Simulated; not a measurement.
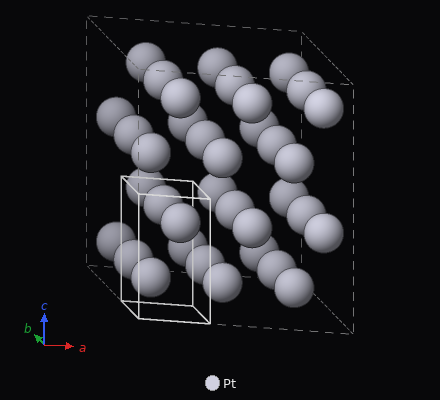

Pt (P6_3/mmc, No. 194): the geometry relaxed with the program, DFT, RPBE, plane waves (420 eV) with PAW, scalar-relativistic; the starting structure was generated, so it need not be a known form of this composition.

```cif
data_structure
_symmetry_space_group_name_H-M 'P6_3/mmc'
_symmetry_Int_Tables_number 194
_cell_length_a 2.7821
_cell_length_b 2.7821
_cell_length_c 4.7878
_cell_angle_alpha 90.000
_cell_angle_beta 90.000
_cell_angle_gamma 120.000
_cell_volume 32.09
loop_
_atom_site_label
_atom_site_type_symbol
_atom_site_symmetry_multiplicity
_atom_site_Wyckoff_symbol
_atom_site_fract_x
_atom_site_fract_y
_atom_site_fract_z
_atom_site_occupancy
Pt1 Pt 2 c 0.33333 0.66667 0.25000 1
```

Q: What will an iDPC-like image along [210] show? Simulated as the projected potential of neutral atoms (B = 0.8 Å²) blurred by a 0.56 Å probe, the thin-sample limit of integrated differential phase contrast. Shot noise was added.

A: The columns repeat on a rectangular net of 1.39 × 2.39 Å (plane group p2mm). All columns are alike (Pt). The shortest distance between visible columns is 1.39 Å in projection. Along the beam the structure repeats every 4.82 Å (by the cell; the image doesn't show it).

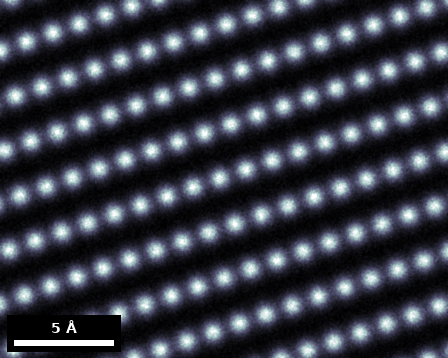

The simulated image.

The RPBE relaxation behind this (2 atoms in its input) took 9.8 s (wall time) on 2 threads (processor not recorded). The program was a development build.
